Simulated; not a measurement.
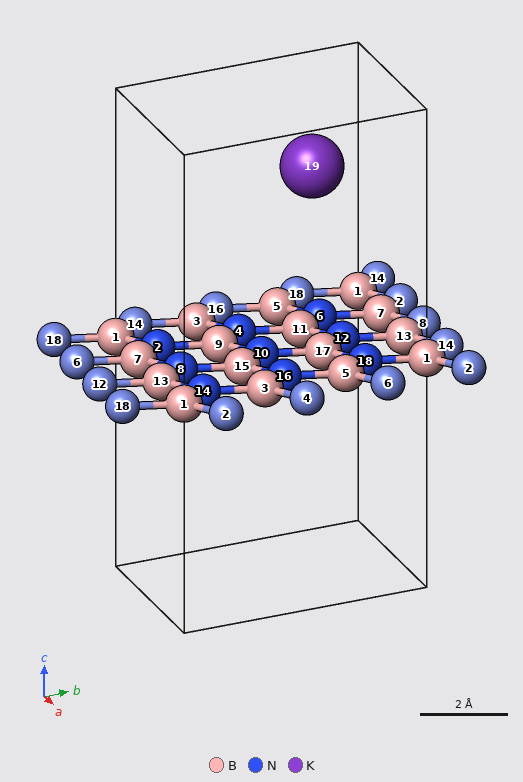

Fig. 1: The starting structure (ball-and-stick view of the cell of the calculation, with the vacuum cut short, seen slightly off an axis; neighbours outside the cell are drawn fainter; atoms are numbered from 1 in the order of the input). An atom can appear more than once, as a periodic image.

Run report: KB$_{9}$N$_{9}$, nudged elastic band (part 1 of 3)

- system: KB$_{9}$N$_{9}$ (slab, 19 atoms in the cell)
- method: DFT PBE, scalar-relativistic, plane waves, PAW, spin-polarised

The run did not end well. It belongs to a series of runs on one base structure; here: band between the two ends. Figures and captions count atoms from 1; the log counts them from 0 in places.

Log
```
Warning: neb: disabling space-group detection — the band's intermediate images generally break the endpoint symmetry, so no spatial operation reduces the k-mesh or symmetrises the density, except that a semilocal band can use its path's symmetry ahead of convergence; time reversal is kept, so that k and −k are solved as one point where they differ and the mesh holds both, and exact exchange and, on two spinor components, a DFT+U term hold to it where the run has them: on two components no moment then forms, and a state that bears one, which a typed moment (crystal.atoms[].spin; refused beside efield: under a hybrid functional) reaches, can lie lower, under hf by electronvolts; crystal.symmetry.detect: false (a key that needs symmetry detection or time reversal refuses this as the deck is read) with time_reversal: false beside it drops time reversal too
Engine: dft, x86_64-unknown-linux-gnu
Pseudopotentials: kind: paw
Pseudopotential: B, paw, valence charge 3, recommended cutoff 420 eV (normal), B.paw
Pseudopotential: N, paw, valence charge 5, recommended cutoff 420 eV (normal), N.paw
Pseudopotential: K, paw, valence charge 9, recommended cutoff 420 eV (normal), K.paw
Functional definition: PBE
  parameter kappa = 0.804
  parameter beta = 0.06672455060314922
  exchange = pbe_x(kappa = kappa, mu = beta*pi^2/3)
  correlation = pbe_c(beta = beta)
parallel-image band execution: 2 concurrent image workers
NEB image 0
Crystal: 19 atoms, lattice volume = 638.357 Å³
Basis set: ecut = 420 eV, 12523 PW (Γ), exchange–correlation on 108×108×180 points (8 copies of the dense FFT grid, shifted against one another)
Bands: 60, of which v1, the nominal top of the filled ones, is band 41 counted from 1 (40 counted from 0)
Symmetry: 1 space group operations
k-points: 4
Non-local potential: B, projectors of the file, l = 0: 2, l = 1: 2, l = 2: 1
Non-local potential: N, projectors of the file, l = 0: 2, l = 1: 2, l = 2: 1
Non-local potential: K, projectors of the file, l = 0: 3, l = 1: 2, l = 2: 2
PAW form: soft (Blöchl's): semilocal exchange-correlation on the pseudo side does not see the compensation charge
PAW one-centre angular grid: B, 110 points (default); XC on 64 Gauss nodes
PAW one-centre angular grid: N, 110 points (default); XC on 64 Gauss nodes
PAW one-centre angular grid: K, 110 points (default); XC on 64 Gauss nodes
Starting moments: Σ|m| = 0.14 μB on 1 of 19 sites
Initial wavefunctions: pseudopotential atomic-orbital guess
Functional: x = pbe(κ = 0.804, μ = 0.2195149727645171), c = pbe(β = 0.06672455060314922)
SCF iter   1: F=—  HF=-6437.701774 eV  |F-HF|=—  |Δ(HF+E_count)|=         —  Δρ=4.15e-2 (↑4.15e-2 ↓4.15e-2)  dr2=5.38e1  dr2_m=8.14e-3  M=0.000 μB ∫|m|=0.007 μB  β_m=0.30  ethr=3.10e-3  ⟨swp⟩=10.5  Hψ=2844  notcnv=0  defer=44
preconditioner: auto → Resta (q_TF=auto, 1.934 Å⁻¹)  ε∞=1.7  [insulator: Δε(μ)=0.080 eV  Ē_g=14.105 eV  σ=0.020 eV  W_gap=0.99  n_scr=86 (ndim 8)  ℏωp=11.5 eV  f_vac=0.567  D(μ)=1.00/eV (n_scr^D=2)  ε∞_Penn≈1.7  vacuum switching on, ρ_ref=1.4e-2 e/Å³]
spin=Collinear: Resta preconditioning applied to the charge; magnetization (m = ρ↑ − ρ↓) channel mixes plain (no charge-response kernel on spin).
SCF iter   2: F=—  HF=-6422.011975 eV  |F-HF|=—  |Δ(HF+E_count)|=    1.57e1  Δρ=1.95e-2 (↑1.95e-2 ↓1.94e-2)  dr2=1.05e1  dr2_m=4.11e-3  M=0.001 μB ∫|m|=0.006 μB  β_m=0.30  ethr=3.10e-3  ⟨swp⟩=4.8  Hψ=1170  notcnv=0  defer=96
preconditioner: auto → LDOS  [metal: Δε(μ)=0.007 eV  Ē_g=12.831 eV  σ=0.020 eV  W_gap=0.20  n_scr=86 (ndim 8)  ℏωp=11.5 eV  f_vac=0.600  D(μ)=27.27/eV (n_scr^D=244)]
spin=Collinear: LDOS preconditioning applied to the charge; magnetization (m = ρ↑ − ρ↓) channel mixes plain (no charge-response kernel on spin).
SCF iter   3: F=—  HF=-6419.319107 eV  |F-HF|=—  |Δ(HF+E_count)|=    2.69e0  Δρ=1.01e-2 (↑1.01e-2 ↓1.01e-2)  dr2=1.81e0  dr2_m=1.91e-3  M=0.184 μB ∫|m|=0.184 μB  β_m=0.30  ethr=3.10e-3  ⟨swp⟩=9.5  Hψ=1823  notcnv=0  defer=107
SCF iter   4: F=—  HF=-6418.897210 eV  |F-HF|=—  |Δ(HF+E_count)|=   4.22e-1  Δρ=2.80e-3 (↑2.80e-3 ↓2.62e-3)  dr2=4.22e-1  dr2_m=2.26e-3  M=0.421 μB ∫|m|=0.427 μB  β_m=1.00  ethr=2.23e-3  ⟨swp⟩=10.8  Hψ=1587  notcnv=0  defer=86
SCF iter   5: F=—  HF=-6418.866090 eV  |F-HF|=—  |Δ(HF+E_count)|=   3.11e-2  Δρ=1.39e-3 (↑1.39e-3 ↓1.14e-3)  dr2=2.39e-1  dr2_m=5.93e-4  M=0.500 μB ∫|m|=0.502 μB  β_m=1.00  ethr=5.21e-4  ⟨swp⟩=7.4  Hψ=842  notcnv=0  defer=90
SCF iter   6: F=—  HF=-6418.837863 eV  |F-HF|=—  |Δ(HF+E_count)|=   2.82e-2  Δρ=9.05e-4 (↑9.05e-4 ↓7.36e-4)  dr2=1.40e-1  dr2_m=2.12e-4  M=0.500 μB ∫|m|=0.501 μB  β_m=1.00  ethr=2.95e-4  ⟨swp⟩=5.8  Hψ=646  notcnv=0  defer=96
SCF iter   7: F=—  HF=-6418.806188 eV  |F-HF|=—  |Δ(HF+E_count)|=   3.17e-2  Δρ=8.65e-4 (↑8.65e-4 ↓7.62e-4)  dr2=8.86e-2  dr2_m=1.28e-4  M=0.500 μB ∫|m|=0.501 μB  β_m=0.30  ethr=1.72e-4  ⟨swp⟩=4.9  Hψ=604  notcnv=0  defer=115
Mixer restart at iter 7: flushing history
spin-set hold released at iteration 7 (site moments contracting): the magnetisation degrees of freedom join the quasi-Newton model from the next iteration; the mixer history was flushed
SCF iter   8: F=—  HF=-6418.811880 eV  |F-HF|=—  |Δ(HF+E_count)|=   5.69e-3  Δρ=7.18e-4 (↑7.18e-4 ↓6.26e-4)  dr2=7.73e-2  dr2_m=6.95e-5  M=0.500 μB ∫|m|=0.501 μB  β_m=0.65  ethr=1.09e-4  ⟨swp⟩=3.4  Hψ=535  notcnv=0  defer=113
SCF iter   9: F=—  HF=-6418.829451 eV  |F-HF|=—  |Δ(HF+E_count)|=   1.76e-2  Δρ=6.67e-4 (↑6.44e-4 ↓6.67e-4)  dr2=4.57e-2  dr2_m=2.71e-6  M=0.500 μB ∫|m|=0.501 μB  β_m=0.63  ethr=9.54e-5  ⟨swp⟩=7.8  Hψ=619  notcnv=0  defer=117
SCF iter  10: F=—  HF=-6418.834728 eV  |F-HF|=—  |Δ(HF+E_count)|=   5.28e-3  Δρ=4.56e-4 (↑4.25e-4 ↓4.56e-4)  dr2=2.00e-2  dr2_m=3.39e-5  M=0.500 μB ∫|m|=0.503 μB  β_m=0.67  ethr=5.64e-5  ⟨swp⟩=7.0  Hψ=939  notcnv=0  defer=123
SCF iter  11: F=—  HF=-6418.844391 eV  |F-HF|=—  |Δ(HF+E_count)|=   9.66e-3  Δρ=2.55e-4 (↑2.41e-4 ↓2.55e-4)  dr2=3.12e-3  dr2_m=3.17e-5  M=0.500 μB ∫|m|=0.501 μB  β_m=0.63  ethr=2.47e-5  ⟨swp⟩=7.2  Hψ=1086  notcnv=0  defer=113
SCF iter  12: F=—  HF=-6418.846706 eV  |F-HF|=—  |Δ(HF+E_count)|=   2.32e-3  Δρ=1.16e-4 (↑1.10e-4 ↓1.16e-4)  dr2=4.50e-4  dr2_m=1.25e-5  M=0.500 μB ∫|m|=0.501 μB  β_m=0.64  ethr=3.85e-6  ⟨swp⟩=5.4  Hψ=798  notcnv=0  defer=110
SCF iter  13: F=—  HF=-6418.847760 eV  |F-HF|=—  |Δ(HF+E_count)|=   1.05e-3  Δρ=5.73e-5 (↑5.73e-5 ↓4.79e-5)  dr2=1.73e-4  dr2_m=2.85e-6  M=0.500 μB ∫|m|=0.501 μB  β_m=0.69  ethr=5.56e-7  ⟨swp⟩=3.9  Hψ=766  notcnv=0  defer=105
SCF iter  14: F=—  HF=-6418.848350 eV  |F-HF|=—  |Δ(HF+E_count)|=   5.91e-4  Δρ=3.58e-5 (↑3.58e-5 ↓2.81e-5)  dr2=1.04e-4  dr2_m=6.61e-7  M=0.500 μB ∫|m|=0.501 μB  β_m=0.80  ethr=2.14e-7  ⟨swp⟩=3.2  Hψ=685  notcnv=0  defer=104
SCF iter  15: F=—  HF=-6418.848528 eV  |F-HF|=—  |Δ(HF+E_count)|=   1.78e-4  Δρ=2.67e-5 (↑2.67e-5 ↓2.15e-5)  dr2=5.65e-5  dr2_m=2.26e-7  M=0.500 μB ∫|m|=0.501 μB  β_m=0.90  ethr=1.28e-7  ⟨swp⟩=3.0  Hψ=685  notcnv=0  defer=104
SCF iter  16: F=—  HF=-6418.848332 eV  |F-HF|=—  |Δ(HF+E_count)|=   1.97e-4  Δρ=3.47e-5 (↑3.47e-5 ↓2.93e-5)  dr2=5.35e-5  dr2_m=4.09e-7  M=0.500 μB ∫|m|=0.501 μB  β_m=0.87  ethr=6.97e-8  ⟨swp⟩=3.5  Hψ=790  notcnv=0  defer=106
SCF iter  17: F=—  HF=-6418.848366 eV  |F-HF|=—  |Δ(HF+E_count)|=   3.38e-5  Δρ=2.69e-5 (↑2.69e-5 ↓1.52e-5)  dr2=4.50e-5  dr2_m=5.39e-7  M=0.500 μB ∫|m|=0.501 μB  β_m=0.93  ethr=6.61e-8  ⟨swp⟩=2.8  Hψ=704  notcnv=0  defer=105
SCF iter  18: F=—  HF=-6418.848419 eV  |F-HF|=—  |Δ(HF+E_count)|=   5.31e-5  Δρ=2.63e-5 (↑2.63e-5 ↓9.66e-6)  dr2=5.03e-5  dr2_m=5.73e-7  M=0.500 μB ∫|m|=0.501 μB  β_m=0.97  ethr=5.56e-8  ⟨swp⟩=2.9  Hψ=550  notcnv=0  defer=105
SCF iter  19: F=—  HF=-6418.848398 eV  |F-HF|=—  |Δ(HF+E_count)|=   2.08e-5  Δρ=2.49e-5 (↑2.49e-5 ↓9.88e-6)  dr2=4.49e-5  dr2_m=5.06e-7  M=0.500 μB ∫|m|=0.501 μB  β_m=0.98  ethr=5.56e-8  ⟨swp⟩=1.8  Hψ=385  notcnv=0  defer=105
SCF iter  20: F=—  HF=-6418.848380 eV  |F-HF|=—  |Δ(HF+E_count)|=   1.81e-5  Δρ=2.30e-5 (↑2.30e-5 ↓8.06e-6)  dr2=3.92e-5  dr2_m=4.45e-7  M=0.500 μB ∫|m|=0.501 μB  β_m=0.99  ethr=5.54e-8  ⟨swp⟩=1.6  Hψ=384  notcnv=0  defer=105
SCF iter  21: F=—  HF=-6418.848378 eV  |F-HF|=—  |Δ(HF+E_count)|=   2.03e-6  Δρ=2.25e-5 (↑2.25e-5 ↓7.23e-6)  dr2=3.85e-5  dr2_m=4.36e-7  M=0.500 μB ∫|m|=0.501 μB  β_m=1.00  ethr=4.84e-8  ⟨swp⟩=1.4  Hψ=382  notcnv=0  defer=105
SCF iter  22: F=—  HF=-6418.848370 eV  |F-HF|=—  |Δ(HF+E_count)|=   7.29e-6  Δρ=2.20e-5 (↑2.20e-5 ↓7.48e-6)  dr2=3.70e-5  dr2_m=4.12e-7  M=0.500 μB ∫|m|=0.501 μB  β_m=1.00  ethr=4.75e-8  ⟨swp⟩=1.6  Hψ=384  notcnv=0  defer=105
SCF iter  23: F=—  HF=-6418.848382 eV  |F-HF|=—  |Δ(HF+E_count)|=   1.16e-5  Δρ=2.28e-5 (↑2.28e-5 ↓6.96e-6)  dr2=3.98e-5  dr2_m=4.51e-7  M=0.500 μB ∫|m|=0.501 μB  β_m=1.00  ethr=4.57e-8  ⟨swp⟩=1.6  Hψ=392  notcnv=0  defer=105
SCF iter  24: F=—  HF=-6418.848317 eV  |F-HF|=—  |Δ(HF+E_count)|=   6.48e-5  Δρ=1.75e-5 (↑1.75e-5 ↓8.88e-6)  dr2=2.23e-5  dr2_m=2.25e-7  M=0.500 μB ∫|m|=0.501 μB  β_m=0.36  ethr=4.57e-8  ⟨swp⟩=3.0  Hψ=557  notcnv=0  defer=105
SCF iter  25: F=—  HF=-6418.848295 eV  |F-HF|=—  |Δ(HF+E_count)|=   2.18e-5  Δρ=1.19e-5 (↑1.19e-5 ↓4.73e-6)  dr2=1.09e-5  dr2_m=1.12e-7  M=0.500 μB ∫|m|=0.501 μB  β_m=0.76  ethr=2.75e-8  ⟨swp⟩=2.8  Hψ=500  notcnv=0  defer=105
[...]
The SCF converged. Along the directions that its mixing steps explored, a Ritz value of the dielectric operator 1 − χ₀K read negative at each of the last 4 readings (its real part and the size of its imaginary part sum to between -0.44 and -0.41).
  greatest PAW one-centre occupation: 0.989 electrons in one spin orbital (limit 2), on the K atom at site 18 (counted from 0), in its partial waves of l = 0
NSCF: frozen V_eff on 4 k-points
NEB image 6
spin=Collinear: Resta preconditioning applied to the charge; magnetization (m = ρ↑ − ρ↓) channel mixes plain (no charge-response kernel on spin).
preconditioner: auto → LDOS  [metal: Δε(μ)=0.007 eV  Ē_g=12.821 eV  σ=0.020 eV  W_gap=0.20  n_scr=86 (ndim 8)  ℏωp=11.5 eV  f_vac=0.600  D(μ)=27.27/eV (n_scr^D=244)]
spin=Collinear: LDOS preconditioning applied to the charge; magnetization (m = ρ↑ − ρ↓) channel mixes plain (no charge-response kernel on spin).
Mixer restart at iter 7: flushing history
spin-set hold released at iteration 7 (site moments contracting): the magnetisation degrees of freedom join the quasi-Newton model from the next iteration; the mixer history was flushed
The SCF converged. Along the directions that its mixing steps explored, a Ritz value of the dielectric operator 1 − χ₀K read negative at each of the last 4 readings (its real part and the size of its imaginary part sum to between -0.38 and -0.36).
NSCF: frozen V_eff on 4 k-points
NEB end point (image 0): max|allowed force component| = 5.712e-3 eV/Å (the criterion of neb.relax_end_points is 1.000e-2)
NEB end point (image 6): max|allowed force component| = 5.731e-3 eV/Å (the criterion of neb.relax_end_points is 1.000e-2)
NEB image 1
preconditioner: auto → Resta (q_TF=auto, 1.934 Å⁻¹)  ε∞=1.7  [insulator: Δε(μ)=0.081 eV  Ē_g=14.106 eV  σ=0.020 eV  W_gap=1.00  n_scr=86 (ndim 8)  ℏωp=11.5 eV  f_vac=0.567  D(μ)=0.94/eV (n_scr^D=2)  ε∞_Penn≈1.7  vacuum switching on, ρ_ref=1.4e-2 e/Å³]
spin=Collinear: Resta preconditioning applied to the charge; magnetization (m = ρ↑ − ρ↓) channel mixes plain (no charge-response kernel on spin).
preconditioner: auto → LDOS  [metal: Δε(μ)=0.007 eV  Ē_g=12.862 eV  σ=0.020 eV  W_gap=0.18  n_scr=86 (ndim 8)  ℏωp=11.5 eV  f_vac=0.600  D(μ)=27.44/eV (n_scr^D=244)]
spin=Collinear: LDOS preconditioning applied to the charge; magnetization (m = ρ↑ − ρ↓) channel mixes plain (no charge-response kernel on spin).
Mixer restart at iter 6: flushing history
spin-set hold released at iteration 6 (site moments contracting): the magnetisation degrees of freedom join the quasi-Newton model from the next iteration; the mixer history was flushed
The SCF converged. Along the directions that its mixing steps explored, a Ritz value of the dielectric operator 1 − χ₀K read negative at each of the last 4 readings (its real part and the size of its imaginary part sum to between -0.40 and -0.39).
NEB image 2
preconditioner: auto → Resta (q_TF=auto, 1.934 Å⁻¹)  ε∞=1.7  [insulator: Δε(μ)=0.082 eV  Ē_g=14.105 eV  σ=0.020 eV  W_gap=1.00  n_scr=86 (ndim 8)  ℏωp=11.5 eV  f_vac=0.567  D(μ)=0.89/eV (n_scr^D=2)  ε∞_Penn≈1.7  vacuum switching on, ρ_ref=1.4e-2 e/Å³]
spin=Collinear: Resta preconditioning applied to the charge; magnetization (m = ρ↑ − ρ↓) channel mixes plain (no charge-response kernel on spin).
preconditioner: auto → LDOS  [metal: Δε(μ)=0.005 eV  Ē_g=12.800 eV  σ=0.020 eV  W_gap=0.14  n_scr=86 (ndim 8)  ℏωp=11.5 eV  f_vac=0.600  D(μ)=27.78/eV (n_scr^D=244)]
spin=Collinear: LDOS preconditioning applied to the charge; magnetization (m = ρ↑ − ρ↓) channel mixes plain (no charge-response kernel on spin).
Mixer restart at iter 6: flushing history
spin-set hold released at iteration 6 (site moments contracting): the magnetisation degrees of freedom join the quasi-Newton model from the next iteration; the mixer history was flushed
The SCF converged. Along the directions that its mixing steps explored, a Ritz value of the dielectric operator 1 − χ₀K read negative at each of the last 4 readings (its real part and the size of its imaginary part sum to between -0.52 and -0.42).
```

Run time: the PBE path search behind this (19 atoms in its input) lasted 6.8 min of wall time on 2 threads of Intel Xeon Platinum 8488C (Sapphire Rapids), with a peak memory of 2.1 GiB. Launch command: `dft run input.yaml --threads 2 --pin off --max-ram 5120MiB --backend cpu --events-out ev --progress --plain --runs-dir out`. The host was shared with other jobs. The program was a development build.
